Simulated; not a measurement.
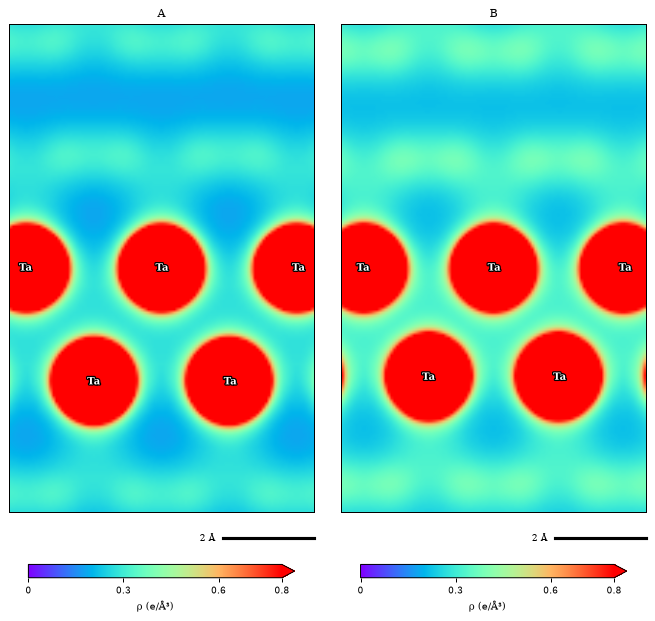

Ta. The valence electron density of two cells that differ in size, on the (110) plane of each (indices in the axes of the calculation cell), at one length scale and on one colour scale: A has 18.8 Å³ an atom and B 16.6.

The calculation used DFT, PBEsol, plane waves (420 eV) with PAW, scalar-relativistic.

The larger cell:

```yaml
crystal:
  lattice:
    - [-3.51925, 3.52017, 1.43972]
    - [3.52017, -3.51925, 1.43972]
    - [1.85043, 1.85043, -1.43802]
  atoms:
    - { symbol: Ta, position: [0.99997, 0.00003, 0.00000] }
    - { symbol: Ta, position: [0.75003, 0.24997, 0.50000] }
```

The smaller cell: a = 4.974 Å, b = 4.974 Å, c = 2.866 Å, α = 97.68°, β = 97.68°, γ = 147.74°.

**What changes from the larger cell to the smaller?**

From the larger cell to the smaller, Ta–Ta goes from 2.90 to 2.79 Å, and the density at its midpoint from 0.29 to 0.34 e/Å³; the pressure goes from −7 to 19 GPa.

Of two timed runs behind this (PBEsol equation of state; inputs of 2 atoms), the shorter needed 21 s of wall time and the longer 23 s, on 2 threads of Intel Xeon Platinum 8259CL (Skylake/Cascade Lake). The hosts were shared, and the program was a development build.
